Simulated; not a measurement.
Structure (in its standard cell), coordinates from a relaxation with the program, DFT r2SCAN, scalar-relativistic, plane waves, PAW; the starting structure was generated, so it need not be a known form of this composition:

```
Re
1.0
     3.89325    0.00000    0.00000
     0.00000    3.89325    0.00000
     0.00000    0.00000    3.89325
Re
4
Direct
  0.00000 0.00000 0.00000
  0.00000 0.50000 0.50000
  0.50000 0.00000 0.50000
  0.50000 0.50000 0.00000
```

> What does the kinematic electron diffraction pattern along [211] look like at 200 kV (B = 1 Å²)?

The spots form a rectangular net whose two shortest vectors correspond to d = 2.25 Å and 1.38 Å, 90.0° apart. They are -1 1 1 and 0 -2 2. The pattern has symmetry 2mm. The lattice centring (F) removes all reflections that break h + k = 2n, h + l = 2n.

Strongest reflections with d > 0.80 Å, one of each family (|F|² from tabulated Gaussian fits of the electron scattering factors, times a small damping for the curvature of the Ewald sphere):

```tsv
hkl	d (Å)	I (strongest = 100)
1 -1 -1	2.248	100
0 2 -2	1.376	35
1 1 -3	1.174	23
2 -2 -2	1.124	20
2 0 -4	0.871	8
```

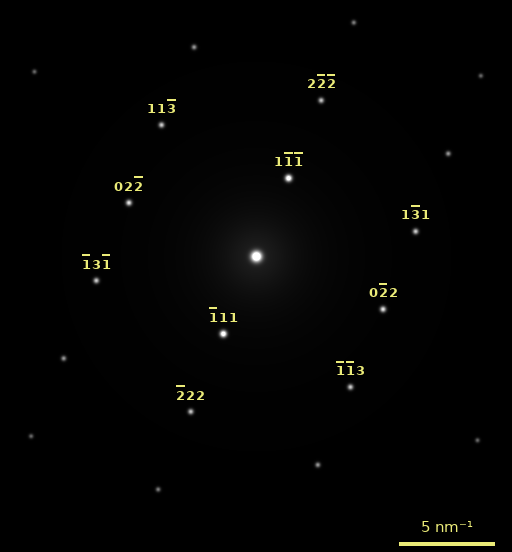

Calculated pattern, seen from the source side with [211] pointing towards the source.

Timing: the r2SCAN cell relaxation behind this took 37 s on one thread (processor not recorded). The program was a development build.
